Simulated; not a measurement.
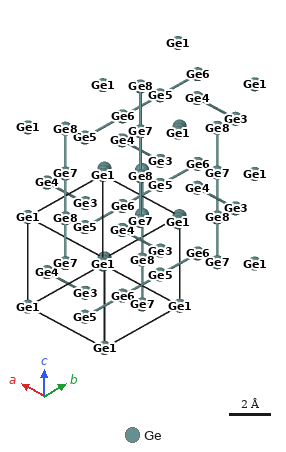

Crystalline Ge (a generated structure, set up in Pm-3n), before the relaxation. A ball-and-stick model of the cell of the calculation, repeated 1 × 2 × 2 with one cell outlined, seen from a free direction.

Phase: A15.

Computed with DFT, BLYP, plane waves (420 eV) with PAW, scalar-relativistic.

The input:
```yaml
crystal:
  lattice:
    - [5.3590374343, 0.0, 0.0]
    - [0.0, 5.3590374343, 0.0]
    - [0.0, 0.0, 5.3590374343]
  atoms:
    - { symbol: Ge, position: [0.0, 0.0, 0.0] }
    - { symbol: Ge, position: [0.5, 0.5, 0.5] }
    - { symbol: Ge, position: [0.25, 0.0, 0.5] }
    - { symbol: Ge, position: [0.75, 0.0, 0.5] }
    - { symbol: Ge, position: [0.5, 0.25, 0.0] }
    - { symbol: Ge, position: [0.5, 0.75, 0.0] }
    - { symbol: Ge, position: [0.0, 0.5, 0.25] }
    - { symbol: Ge, position: [0.0, 0.5, 0.75] }
hamiltonian:
  xc: blyp
  pseudopotentials:
    kind: paw
    paw:
      Ge: "pseudopotentials/Ge.paw"
basis:
  ecutwfc: 420
  fft_grid_basis: typed
kpoints:
  mp_grid: { grid: [5, 5, 5], shift: [0, 0, 0] }
magnetization:
  spin_polarized: false
scf:
  occupations: { method: fermi_dirac, width: 0.1 }
relax:
  max_steps: 60
  f_tol: 0.01
  cell: {}
```

Launched with:
```bash
dft run input.yaml --threads 4 --pin off --max-ram 8192MiB --backend cpu --events-out ev --progress --plain --runs-dir out
```

Predict the outcome.

The energy falls by 69.9 meV per atom in 4 accepted moves (6 points after the start). All forces vanish by symmetry, so only the cell relaxes. Pressure: 8.86 GPa at the start and 0.00 GPa at the end. The SCF was repeated twice at an unchanged geometry on a basis and grid sized afresh for the cell, which shifted the energy by 0.9 meV per atom at most. No atom moves by more than 0.005 Å relative to the cell. The drawn cell changes as follows: a = b = c 5.359 → 5.612 Å (+4.7 %); the volume changes by +14.8 %. Near-neighbour distances that change, for instance: Ge3–Ge4 2.680 → 2.806 Å. The space group stays Pm-3n (No. 223).

The structure at the end:

```xyz
8
Lattice="5.6121 0.0000 0.0000 0.0000 5.6121 0.0000 0.0000 0.0000 5.6121" Properties=species:S:1:pos:R:3 pbc="T T T"
Ge    0.0000    0.0000    0.0000
Ge    2.8060    2.8060    2.8060
Ge    1.4030    0.0000    2.8060
Ge    4.2090    0.0000    2.8060
Ge    2.8060    1.4030    0.0000
Ge    2.8060    4.2090    0.0000
Ge    0.0000    2.8060    1.4030
Ge    0.0000    2.8060    4.2090
```

After the run, drawn alike:

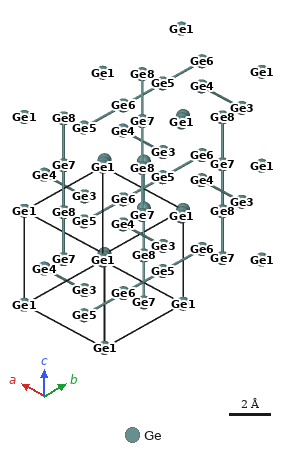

The BLYP relaxation behind this (8 atoms in its input) took 11 s (wall time) on 4 threads of Arm Neoverse V2, with a peak memory of 0.6 GiB. The host was shared, so the time is rough. The program was a development build.
